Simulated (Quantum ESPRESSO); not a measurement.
# A series of single points on CoP

System: CoP (2 atoms in the cell).
Method: Kohn-Sham DFT of a periodic cell, PBE, SSSP 1.3 efficiency PBE, spin-polarised (Quantum ESPRESSO 7.5).

The 7 runs differ only in the geometry, by an even scaling of the cell at fixed fractional positions. The structure was built on a prototype by a generator; it need not be a known phase.

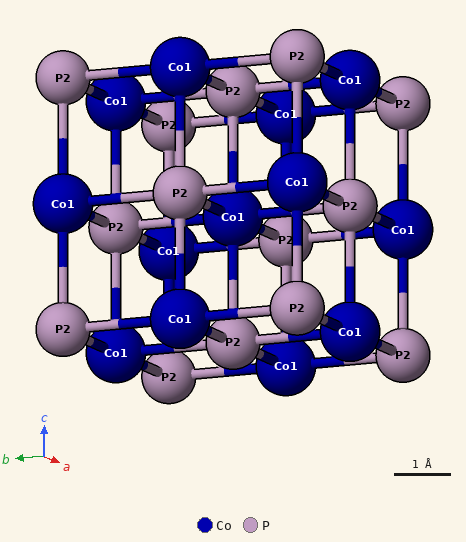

Figure 1. The structure of run 4 (ball-and-stick view of the cell 4 times as large as that of the calculation, set on its symmetry axes, seen at an oblique angle; atoms are numbered from 1 in the order of the input).

## Input file of run 4
```
&CONTROL
  calculation = 'scf'
  prefix = 'pwscf'
  outdir = './tmp'
  pseudo_dir = './pseudo'
  tprnfor = .true.
  tstress = .true.
  disk_io = 'low'
/
&SYSTEM
  ibrav = 0
  nat = 2
  ntyp = 2
  ecutwfc = 55
  ecutrho = 440
  nbnd = 21
  occupations = 'smearing'
  smearing = 'fd'
  degauss = 0.00367493
  nspin = 2
  starting_magnetization(1) = 0.1176
  starting_magnetization(2) = 0
/
&ELECTRONS
  conv_thr = 4d-10
  electron_maxstep = 120
  mixing_beta = 0.3
/
ATOMIC_SPECIES
Co    58.9332 Co_pbe_v1.2.uspp.F.UPF
P     30.9738 P.pbe-n-rrkjus_psl.1.0.0.UPF
CELL_PARAMETERS angstrom
   0.0000000000    2.3107900000    2.3107900000
   2.3107900000    0.0000000000    2.3107900000
   2.3107900000    2.3107900000    0.0000000000
ATOMIC_POSITIONS crystal
Co     0.5000000000    0.5000000000    0.5000000000
P      0.0000000000    0.0000000000    0.0000000000
K_POINTS automatic
10 10 10 0 0 0
```

## File pp_density.in of run 4
```
&INPUTPP
  prefix = 'pwscf'
  outdir = './tmp'
  filplot = 'density.dat'
  plot_num = 0
/
&PLOT
  nfile = 1
  filepp(1) = 'density.dat'
  iflag = 3
  output_format = 6
  fileout = 'density.cube'
/
```

## File pp_potential.in of run 4
```
&INPUTPP
  prefix = 'pwscf'
  outdir = './tmp'
  filplot = 'potential.dat'
  plot_num = 11
/
&PLOT
  nfile = 1
  filepp(1) = 'potential.dat'
  iflag = 3
  output_format = 6
  fileout = 'potential.cube'
/
```

## File pp_spin.in of run 4
```
&INPUTPP
  prefix = 'pwscf'
  outdir = './tmp'
  filplot = 'spin.dat'
  plot_num = 6
/
&PLOT
  nfile = 1
  filepp(1) = 'spin.dat'
  iflag = 3
  output_format = 6
  fileout = 'spin.cube'
/
```

Command:
```bash
OMP_NUM_THREADS=1 pw.x -in pw.in > pw.out
OMP_NUM_THREADS=1 pp.x -in pp_density.in > pp_density.out
OMP_NUM_THREADS=1 pp.x -in pp_potential.in > pp_potential.out
OMP_NUM_THREADS=1 pp.x -in pp_spin.in > pp_spin.out
```

Lattice vectors (Å) and fractional positions of run 4:
```
   0.000000    2.310790    2.310790
   2.310790    0.000000    2.310790
   2.310790    2.310790    0.000000
Co  0.500000  0.500000  0.500000
P   0.000000  0.000000  0.000000
```

Run 6 has the same physical settings and fractional positions; its lattice vectors (Å) are:
```
   0.000000    2.341199    2.341199
   2.341199    0.000000    2.341199
   2.341199    2.341199    0.000000
```

## Results, with one run withheld

| run | volume per atom (Å³) | free energy per atom, from the lowest run given (meV) | pressure (GPa) |
| --- | --- | --- | --- |
| 1 | 11.599 | 27.71 | 12.45 |
| 2 | 11.845 | 12.02 | 7.82 |
| 3 | 12.092 | 3.02 | 3.74 |
| 4 | 12.339 | 0.00 | 0.08 |
| 5 | 12.586 | 2.32 | −3.20 |
| 6 | 12.833 | ? | ? |
| 7 | 13.079 | 20.77 | −8.74 |

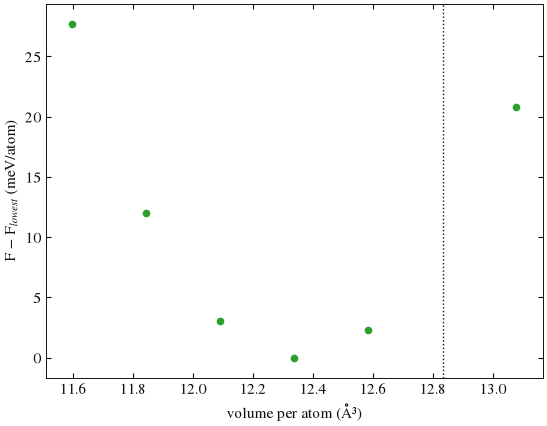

Figure 2. Free energy per atom of the runs given; the dotted line marks run 6.

What should run 6 give?

A cubic polynomial in V^(−2/3) (the Birch–Murnaghan form), fitted to the 6 runs given, misses them by at most 0.01 meV per atom. With x = V^(−2/3) − 0.18828 Å⁻², it reads F = 0.52168 + 957.58 x + 4.2994e+05 x² + 7.9618e+05 x³ (meV per atom). At run 6 it gives 9.44 meV per atom, and the run itself gives 9.40. The slope of the fit gives a pressure −dF/dV of −6.05 GPa there, and the run prints −6.11 GPa. The two needn't agree exactly: the fit is approximate, and the printed stress carries an error of its own. The fit has its minimum at 12.350 Å³ per atom, where V d²F/dV² gives 173 GPa: the bulk modulus at this level, since symmetry fixes the shape and the positions.

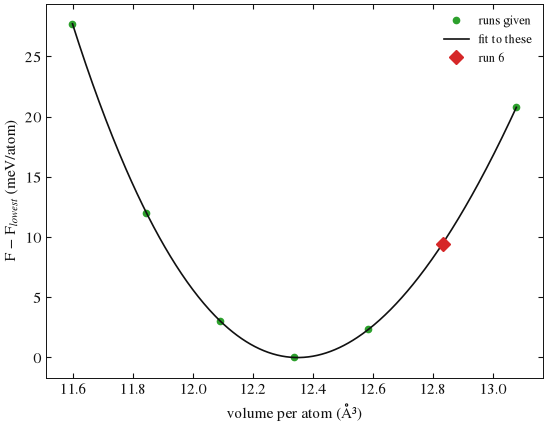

Figure 3. The fit and the withheld run.

## Some lines of the output (run 6)
```
[...]
     total energy              =    -312.53878594 Ry
     total energy              =    -312.53880729 Ry
     total energy              =    -312.53880751 Ry
     total energy              =    -312.53881139 Ry
     total energy              =    -312.53881252 Ry
     total energy              =    -312.53881254 Ry
     total energy              =    -312.53881251 Ry
     total energy              =    -312.53881262 Ry
     total energy              =    -312.53881263 Ry
     the Fermi energy is    13.7085 ev
!    total energy              =    -312.53881263 Ry
     The total energy is F=E-TS. E is the sum of the following terms:
     Computing stress (Cartesian axis) and pressure
          total   stress  (Ry/bohr**3)                   (kbar)     P=      -61.09
```

Cost: 7 timed runs behind this (PBE single point; inputs of 2 atoms) needed 73 s to 1.9 min of wall time each (median 79 s), on one thread of Arm Neoverse V1. The hosts were shared, so the times are rough.
